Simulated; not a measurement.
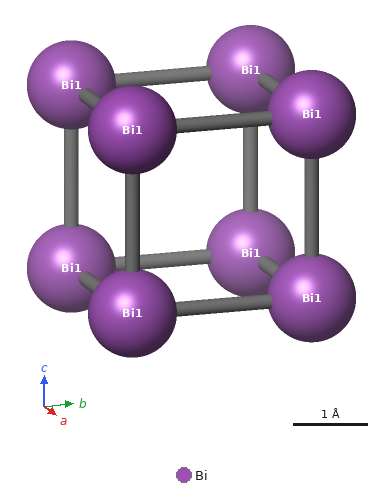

**Figure 1.** The structure (ball-and-stick view of the cell of the calculation, seen slightly off an axis; atoms are numbered from 1 in the order of the input). An atom can appear more than once, as a periodic image. Near neighbours in the periodic cell (some may lie outside the picture): Bi has 6 Bi at 2.57 Å.

**Band-structure calculation of Bi**

The run: band-structure calculation of Bi (1 atom in the cell). Method and program: DFT, LDA, PAW with the program's default frozen-core files, scalar-relativistic, no spin polarisation.

Its volume is 0.52 times that of the source entry. It belongs to a series of runs on one base structure; here: volume scaled by 0.52, PAW files. Figures and captions count atoms from 1; the log counts them from 0 in places.

Input:
```yaml
crystal:
  lattice:
    - [2.571243273, 0.0, 0.0]
    - [0.0, 2.571243273, 0.0]
    - [0.0, 0.0, 2.571243273]
  atoms:
    - { symbol: Bi, position: [0.0, 0.0, 0.0] }
kpoints:
  mp_grid: { grid: [12, 12, 12] }
  band_path:
    path:
      - [0.0, 0.0, 0.0]
      - [0.0, 0.5, 0.0]
      - [0.5, 0.5, 0.0]
      - [0.0, 0.0, 0.0]
      - [0.5, 0.5, 0.5]
      - [0.0, 0.5, 0.0]
      - [0.5, 0.5, 0.5]
      - [0.5, 0.5, 0.0]
    npoints: 8
scf:
  occupations: { method: fermi_dirac, width: 0.05 }
hamiltonian:
  xc: lda
  pseudopotentials: { kind: paw }
output:
  forces: true
  stress: true
  eigenvalues: true
  populations: true
  dos: { projected: true, de: 0.2, e_range: [-14, 8] }
```

Hardware: 1 thread of Arm Neoverse V1, 112 GiB of memory available, shared host.

Command:
```bash
dft run input.yaml --threads 1 --pin off --max-ram 2048MiB --backend cpu --events-out ev --progress --plain --runs-dir out
```

The program's output:
```
Engine: dft, aarch64-unknown-linux-gnu
Pseudopotentials: kind: paw
Pseudopotential: Bi, paw, valence charge 15, recommended cutoff 420 eV (normal), Bi.paw
Functional definition: SPW92
  exchange = slater_x
  correlation = pw_c
Crystal: 1 atoms, lattice volume = 16.999 Å³
Basis set: ecut = 420 eV, 341 PW (Γ)
Bands: 12, of which v1, the nominal top of the filled ones, is band 8 counted from 1 (7 counted from 0)
Symmetry: 48 space group operations
Space group: Pm-3m (ITA 221), of the structure as read, at distance tolerance 2.6e-5 Å
k-points: 84 of 1728
Non-local potential: Bi, projectors of the file, l = 0: 2, l = 1: 2, l = 2: 2, l = 3: 2
PAW form: soft (Blöchl's): semilocal exchange-correlation on the pseudo side does not see the compensation charge
PAW frozen core: Bi, regenerated for the run's functional, and the local potential with it (the file was generated under x = pbe(κ = 0.804, μ = 0.2195149727645171), c = pbe(β = 0.06672455060314922))
PAW one-centre angular grid: Bi, 590 points (default); XC on 64 Gauss nodes
Initial density: superposition of atomic densities (neutral atoms: chi_scale 0, normalization atom), corrected by the library's trained network
Initial wavefunctions: pseudopotential atomic-orbital guess
Functional: x = slater, c = lda
SCF iter   1: F=—  HF=-12081.349744 eV  |F-HF|=—  |Δ(HF+E_count)|=         —  Δρ=8.64e-3  dr2=4.83e-3  ethr=1.77e-3  ⟨swp⟩=6.1  Hψ=6666  notcnv=0
preconditioner: auto → none  [metal: Δε(μ)=0.033 eV  Ē_g=28.001 eV  σ=0.050 eV  W_gap=0.16  n_scr=6 (ndim 8)  ℏωp=34.9 eV  f_vac=0.000  D(μ)=0.61/eV (n_scr^D=6)  sad-step TF]
SCF iter   2: F=—  HF=-12081.347778 eV  |F-HF|=—  |Δ(HF+E_count)|=   1.97e-3  Δρ=5.26e-3  dr2=1.87e-3  ethr=3.22e-5  ⟨swp⟩=1.9  Hψ=1865  notcnv=0  defer=3
SCF iter   3: F=—  HF=-12081.346961 eV  |F-HF|=—  |Δ(HF+E_count)|=   8.17e-4  Δρ=1.30e-3  dr2=1.90e-4  ethr=1.25e-5  ⟨swp⟩=2.0  Hψ=1879  notcnv=0  defer=3
SCF iter   4: F=—  HF=-12081.346887 eV  |F-HF|=—  |Δ(HF+E_count)|=   7.38e-5  Δρ=4.14e-4  dr2=1.83e-5  ethr=1.27e-6  ⟨swp⟩=2.6  Hψ=1661  notcnv=0  defer=3
SCF iter   5: F=—  HF=-12081.346878 eV  |F-HF|=—  |Δ(HF+E_count)|=   9.58e-6  Δρ=6.28e-5  dr2=3.67e-7  ethr=1.22e-7  ⟨swp⟩=2.0  Hψ=1607  notcnv=0  defer=3
SCF iter   6: F=-12081.346877 eV  HF=-12081.346877 eV  |F-HF|=3.06e-8  |Δ(HF+E_count)|=   1.44e-7  Δρ=1.88e-5  dr2=3.40e-8  ethr=6.67e-10  ⟨swp⟩=7.2  Hψ=5066  notcnv=0
SCF 1 converged in 6 iterations: F = -12081.346877 eV  dr2 = 3.40e-8
  greatest PAW one-centre occupation: 0.990 electrons in one spin orbital (limit 2), on the Bi atom at site 0 (counted from 0), in its partial waves of l = 2
```

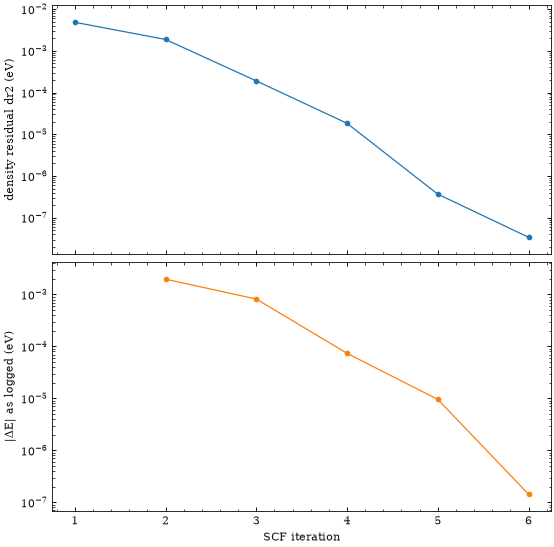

**Figure 2.** Convergence of the self-consistent field: density residual dr2 and size of the energy change against the SCF iteration. The residual falls at every step.

```
NSCF: frozen V_eff on 57 k-points
SCF converged after 6 iterations
Free energy (F): -12081.346877 eV
Harris-Foulkes:  -12081.346877 eV  (|F-HF|=3.06e-8)
Internal energy: -12081.342267 eV  (E = F + TS)
E sigma→0 (E₀):  -12081.344572 eV
Entropy (-TS):   -0.004611 eV (-4.611 meV/atom)
Fermi energy:    25.570698 eV
--- Per-component energies (eV) ---
  E_band       = 88.019251
  E_kinetic    = 324.151886
  E_local      = -984.597640  (includes V_loc(G=0)·N_el)
  E_nonlocal   = 565.872301
  E_hartree    = 312.690959
  E_xc         = -159.365734
  E_vxc        = -156.056231  (∫ρ·V_xc dr)
  E_paw        = -10352.506385  (= ΣΔE_a)
  E_vpaw       = -286.738010  (= ΣTr[D̂ρ^β])
  E_aug_tail   = -0.000550  (compensation charges beyond the density's cutoff)
  E_ewald      = -1787.582219
  E_core_change = -0.004885  (= ΣΔE_core)
  E_smearing   = -0.004611  (= −TS)
  E_closure    = 0.000000  (closes the sum)
  Σ components = -12081.346877   (vs F -12081.346877, Δ=0.00e0)
--- Forces (eV/Å), atoms counted from 1 ---
  atom   1  Bi    -0.00000000    -0.00000000     0.00000000
  max |Σ_I F_I| component: 8.22e-33 eV/Å
--- Stress (GPa, compression-positive) ---
      169.131879       0.000000       0.000000
        0.000000     169.131879       0.000000
        0.000000       0.000000     169.131879
  P = ⅓ Tr σ = 169.1319 GPa (1691.319 kbar)
--- Band table (eV; the first three rows and the last of 84) ---
  k-point 0: bands = ["-1.1671", "-1.1671", "1.2738", "1.2738", "1.2738", "4.4162", "29.3583", "29.3583", "29.3583", "35.6546", "36.1594", "36.1594"]
  k-point 1: bands = ["-1.1568", "-1.0631", "1.2247", "1.2247", "1.2779", "4.6020", "27.6670", "29.6027", "29.6027", "35.8688", "35.9923", "37.7758"]
  k-point 2: bands = ["-1.1284", "-0.7868", "1.0924", "1.0924", "1.2891", "5.1775", "24.6083", "30.3034", "30.3034", "35.5412", "35.8615", "41.1773"]
  k-point 83: bands = ["-0.3109", "-0.3109", "-0.3109", "2.0102", "2.0102", "22.1149", "22.1149", "22.1149", "22.7531", "28.1161", "30.8496", "30.8496"]
--- Löwdin populations: 1 site ---
  site symbol       q [e]
     0     Bi     14.9047
  spilling = 0.006352 (of n_electrons = 15.000000)
```

File dos.tsv:
```
# E-E_F[eV]	g_bin_mean(E)[states/eV]	N(E)
# format = dft-dos/2
# fermi_ev = 25.570698
# fermi_mp_grid = 12 12 12
# fermi_mp_shift = 0 0 0
# tetrahedron_fermi_ev = 25.546077
# g_bin_mean(E): the states in a bin one row spacing wide, centred on E, divided by that spacing. States that the method places at a single energy (under output.dos.method: tetrahedron, those of a tetrahedron whose four corners have one energy) are counted whole in the row whose bin holds that energy (on the edge of two bins, in the lower row). The sum of g_bin_mean over a run of rows, times the row spacing, is the number of states from half a spacing under the first of them to half a spacing over the last (a plain sum, not the trapezoid rule).
-14.000000	2.466834e-1	1.117863e1
-13.800000	2.373122e-1	1.122705e1
-13.600000	2.271887e-1	1.127351e1
-13.400000	2.189943e-1	1.131806e1
-13.200000	2.113788e-1	1.136111e1
-13.000000	2.038244e-1	1.140262e1
-12.800000	1.960373e-1	1.144262e1
-12.600000	1.877887e-1	1.148102e1
-12.400000	1.792654e-1	1.151772e1
-12.200000	1.716762e-1	1.155278e1
-12.000000	1.646696e-1	1.158641e1
-11.800000	1.580998e-1	1.161867e1
-11.600000	1.523595e-1	1.164967e1
-11.400000	1.547349e-1	1.168004e1
-11.200000	1.631475e-1	1.171189e1
-11.000000	1.704733e-1	1.174522e1
-10.800000	1.790147e-1	1.178017e1
-10.600000	1.855036e-1	1.181665e1
-10.400000	1.923919e-1	1.185443e1
-10.200000	1.997495e-1	1.189363e1
-10.000000	2.074756e-1	1.193438e1
-9.800000	2.111177e-1	1.197638e1
-9.600000	2.130838e-1	1.201876e1
-9.400000	2.152654e-1	1.206161e1
-9.200000	2.174996e-1	1.210485e1
-9.000000	2.224447e-1	1.214878e1
-8.800000	2.293651e-1	1.219391e1
-8.600000	2.389446e-1	1.224068e1
-8.400000	2.504712e-1	1.228958e1
-8.200000	2.637810e-1	1.234095e1
-8.000000	2.811661e-1	1.239518e1
-7.800000	3.268422e-1	1.245540e1
-7.600000	3.543575e-1	1.252431e1
-7.400000	3.755298e-1	1.259687e1
-7.200000	3.936983e-1	1.267479e1
-7.000000	3.744017e-1	1.275214e1
-6.800000	3.529076e-1	1.282449e1
-6.600000	3.446742e-1	1.289413e1
-6.400000	3.380291e-1	1.296234e1
-6.200000	3.342318e-1	1.302951e1
-6.000000	3.320579e-1	1.309611e1
-5.800000	3.303453e-1	1.316235e1
-5.600000	3.490889e-1	1.322911e1
-5.400000	3.755351e-1	1.330339e1
-5.200000	3.433417e-1	1.337490e1
-5.000000	3.381996e-1	1.344280e1
-4.800000	3.328278e-1	1.351012e1
-4.600000	3.285350e-1	1.357602e1
-4.400000	3.259896e-1	1.364155e1
-4.200000	3.220658e-1	1.370626e1
-4.000000	3.196947e-1	1.377056e1
-3.800000	3.100338e-1	1.383364e1
-3.600000	3.012410e-1	1.389472e1
-3.400000	3.100490e-1	1.395481e1
-3.200000	3.536958e-1	1.402061e1
-3.000000	3.961732e-1	1.409935e1
-2.800000	3.145118e-1	1.416918e1
-2.600000	3.014589e-1	1.422973e1
-2.400000	2.993209e-1	1.428976e1
-2.200000	3.068887e-1	1.435034e1
-2.000000	3.063179e-1	1.441168e1
-1.800000	3.093481e-1	1.447315e1
-1.600000	3.133508e-1	1.453552e1
-1.400000	3.068014e-1	1.459765e1
-1.200000	3.123058e-1	1.465969e1
-1.000000	2.944154e-1	1.472079e1
-0.800000	2.830956e-1	1.477783e1
-0.600000	2.962068e-1	1.483555e1
-0.400000	2.890709e-1	1.489478e1
-0.200000	2.786210e-1	1.495119e1
0.000000	2.746733e-1	1.500683e1
0.200000	2.766601e-1	1.506112e1
0.400000	2.986710e-1	1.511835e1
0.600000	3.402004e-1	1.518173e1
0.800000	3.906143e-1	1.525496e1
1.000000	4.315148e-1	1.533743e1
1.200000	4.620960e-1	1.542695e1
1.400000	4.889721e-1	1.552219e1
1.600000	5.072070e-1	1.562209e1
1.800000	5.162592e-1	1.572462e1
2.000000	5.004225e-1	1.582768e1
2.200000	5.275395e-1	1.592641e1
2.400000	5.428332e-1	1.603521e1
2.600000	5.749623e-1	1.614743e1
2.800000	5.657330e-1	1.626276e1
3.000000	5.245357e-1	1.637291e1
3.200000	4.912066e-1	1.647299e1
3.400000	4.894030e-1	1.657045e1
3.600000	5.031117e-1	1.666993e1
3.800000	5.047358e-1	1.677066e1
4.000000	5.151647e-1	1.687230e1
4.200000	5.317354e-1	1.697709e1
4.400000	5.540408e-1	1.708552e1
4.600000	5.471259e-1	1.719692e1
4.800000	5.075344e-1	1.730252e1
5.000000	4.791895e-1	1.740086e1
5.200000	4.635594e-1	1.749476e1
5.400000	4.770022e-1	1.758737e1
5.600000	5.205933e-1	1.768770e1
5.800000	5.374492e-1	1.779350e1
6.000000	6.140687e-1	1.790809e1
6.200000	6.161095e-1	1.803274e1
6.400000	6.240201e-1	1.815568e1
6.600000	6.266232e-1	1.828194e1
6.800000	6.235338e-1	1.840643e1
7.000000	6.155627e-1	1.853081e1
7.200000	5.973348e-1	1.865213e1
7.400000	5.835980e-1	1.876991e1
7.600000	5.928410e-1	1.888684e1
7.800000	6.129353e-1	1.900747e1
8.000000	6.182162e-1	1.913123e1
8.200000	6.236800e-1	1.925480e1
```

File populations.tsv:
```
# site	symbol	l	j	q
# orbitals = lowdin
# n_electrons = 15.000000
# spilling = 0.006352
0	Bi	0_6S	-	1.676714
0	Bi	1_6P	-	3.247102
0	Bi	2_5D	-	9.980901
```

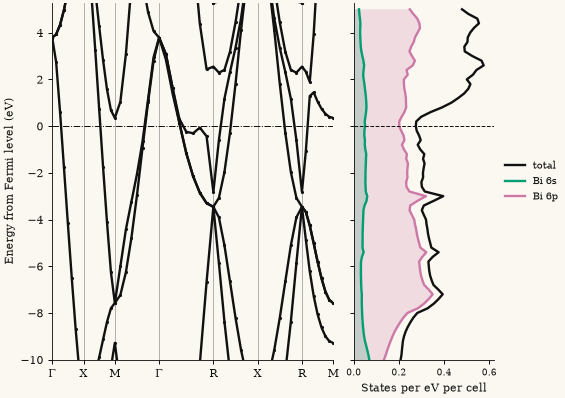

**Figure 3.** Band structure along Γ–X–M–Γ–R–X–R–M and density of states (projected on Löwdin-orthogonalised atomic shells), with energies from the Fermi level. Bands cross the Fermi level: a metal at this level of theory.

Results in brief:

```csv
quantity,value
outcome,converged
space group (tolerance 0.01 Å),Pm-3m (221)
electrons treated,15
free energy,−12081.3469 eV
Fermi energy,25.571 eV
pressure,169.13 GPa
electronic character,metal
largest force (length of the vector),under 0.001 eV/Å
wall time,2.4 s
peak memory,0.26 GiB
```

Notes:

Spin–orbit coupling is left out, which matters for Bi. The cell is under a pressure of 169 GPa at this level, so it is not at its volume of zero pressure.
